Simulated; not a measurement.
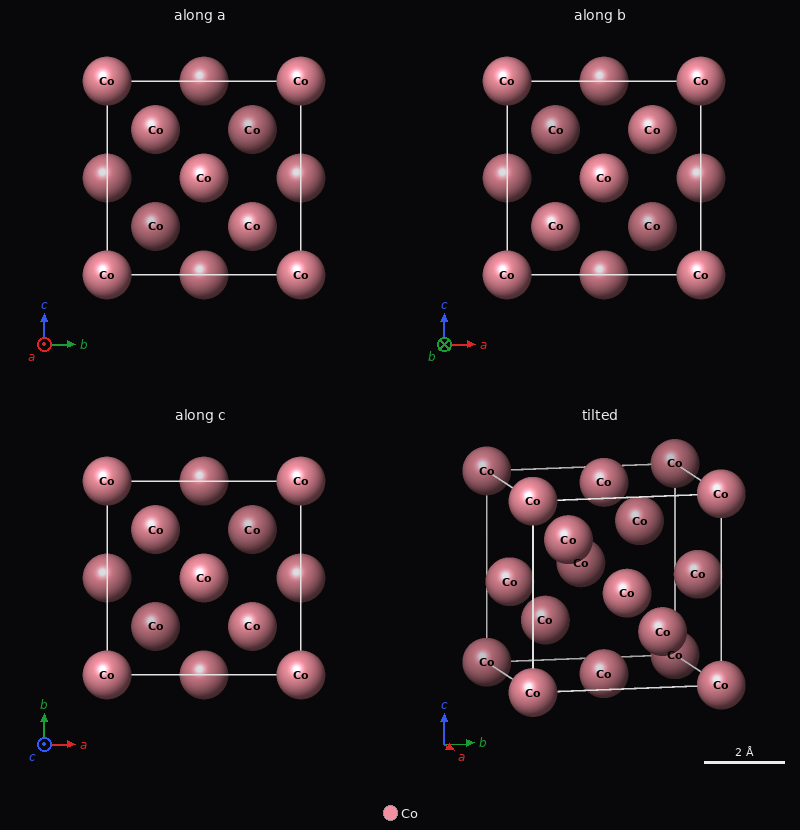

View along the a axis, along the b axis, along the c axis and slightly off an axis, drawn as a spheres-only model. Lines trace the edges of the conventional unit cell.

Lattice parameters: a = 4.9055 Å, b = 4.9055 Å, c = 4.9055 Å, α = 90.000°, β = 90.000°, γ = 90.000°.

Write down what is shown as a CIF with its space group and independent sites.

```cif
data_structure
_symmetry_space_group_name_H-M 'F d -3 m :1'
_symmetry_Int_Tables_number 227
_cell_length_a 4.9055
_cell_length_b 4.9055
_cell_length_c 4.9055
_cell_angle_alpha 90.000
_cell_angle_beta 90.000
_cell_angle_gamma 90.000
_cell_volume 118.05
loop_
_atom_site_label
_atom_site_type_symbol
_atom_site_symmetry_multiplicity
_atom_site_Wyckoff_symbol
_atom_site_fract_x
_atom_site_fract_y
_atom_site_fract_z
_atom_site_occupancy
Co1 Co 8 a 0.2500 0.7500 0.7500 1
```

The cell started as a structure type filled with this element by a generator (whether the element takes this form wasn't checked). Earlier steps of the study may have refined or changed the cell and positions. It went into a calculation with the program.

At this level of theory the cell isn't at rest (compressed, at 5 GPa), so its distances can differ from those at equilibrium, the more so the softer the solid.

The RPBE equation of state behind this (2 atoms in its input) took 1.3 s of wall time on 2 threads (processor not recorded). The program was a development build.
